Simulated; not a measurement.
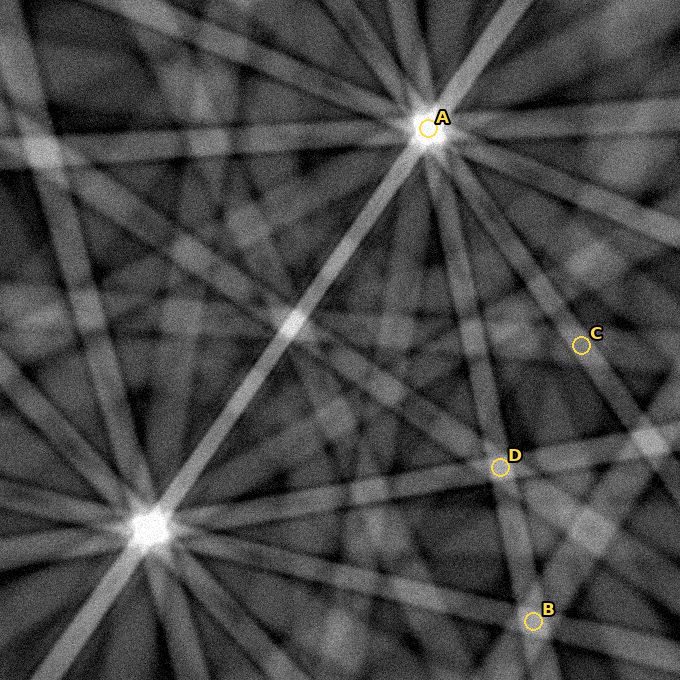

Simulated Kikuchi (electron backscatter) pattern at 10 kV: kinematic bands of width 2θ(Bragg) in gnomonic projection, seen from the camera side; the frame spans ±42° from its centre. Crystal: Y, space group Fmmm (No. 69), a = 3.633 Å, b = 5.692 Å, c = 12.249 Å. Structure: the geometry relaxed with DFT PBEsol, scalar-relativistic, plane waves, PAW; the starting structure was generated, so it need not be a known form of this composition.

Pole A is [-110] and pole B is [12-1].

> Index the poles C and D.

C is [-23-1], 34.6° from A and 33.3° from B. D is [03-1], 46.8° from A and 16.7° from B.

> Which band joins A and B, and how wide is it?

It comes from the planes common to both zones. The strongest order is 1 1 3 with d = 2.450 Å, so the band is 2θ = 2.9° wide (λ = 0.1220 Å).

The PBEsol cell relaxation behind this (2 atoms in its input) took 3.2 min on one thread (processor not recorded). The program was a development build.
